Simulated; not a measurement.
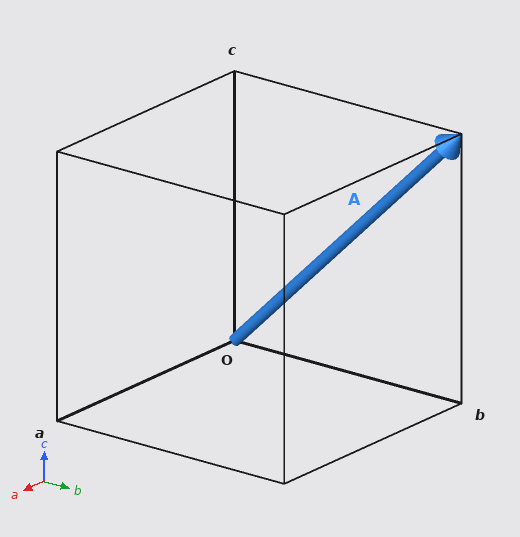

Crystal: LuP, the geometry relaxed with DFT PBE, scalar-relativistic, plane waves, PAW; the starting structure was generated, so it need not be a known form of this composition. The arrow starts at a corner of the unit cell and ends on its surface; where a tip isn't a corner, dashed lines run from it parallel to the axes. All values are computed from the atomic coordinates in the standard setting (tolerance 0.002 Å).

a = 3.400 Å, b = 3.400 Å, c = 3.400 Å, α = 90.00°, β = 90.00°, γ = 90.00°.

Give [uvw] of the arrow.

Answer. Arrow A runs from (0, 0, 0) to (0, 1, 1), so [0 1 1].

How long is the vector ua + vb + wc?

Answer. 4.808 Å.

In No. 221, Pm-3m, how many directions are equivalent to A (Laue class m-3m, both senses counted)?

Answer. 12.

Time and hardware: the PBE cell relaxation behind this (2 atoms in its input) took 74 s (wall time) on one thread of Intel Xeon 6975P-C (Granite Rapids), with a peak memory of 0.6 GiB. The host was shared, so the time is rough. The program was a development build.
